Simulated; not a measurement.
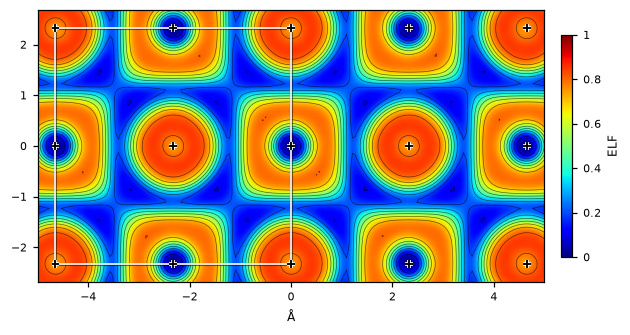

The electron localisation function on a plane through atoms (crosses mark nuclei in the plane).

The calculation used DFT PBE, spin-orbit coupling, plane waves, PAW.

Candidates:
A. HfC, a = 4.65 Å, b = 4.65 Å, c = 4.65 Å, α = 90.00°, β = 90.00°, γ = 90.00°. Space group Fm-3m; started from the rocksalt prototype.
B. ZrS, a = 3.70 Å, b = 3.70 Å, c = 5.23 Å, α = 90.00°, β = 90.00°, γ = 90.00°. Space group I4mm; started from the rocksalt prototype; changed on purpose from its base cell (atom 1 (Zr) moved 0.08 A along y); not relaxed (largest force 0.4 eV/Å).
C. HfN, a = 4.55 Å, b = 4.55 Å, c = 4.55 Å, α = 90.00°, β = 90.00°, γ = 90.00°. Space group Fm-3m; started from the rocksalt prototype.

> Which system is this?

Candidate A: HfC on the (100) plane of the conventional cell, which holds Hf and C. Hf–C (2.32 Å): the ELF peaks at about 0.80 in the valence shell of C, 0.7 Å from its nucleus, and is about 0.25 at the midpoint; no localised pair shows between them.

Run times: 3 timed runs behind this (inputs of 2 atoms) took 16 to 23 s of wall time each, on 4 threads of Arm Neoverse V1 or Arm Neoverse V2. For example: PBE single point with spin-orbit coupling, 16 s. The hosts were shared, so the times are rough. The program was a development build.
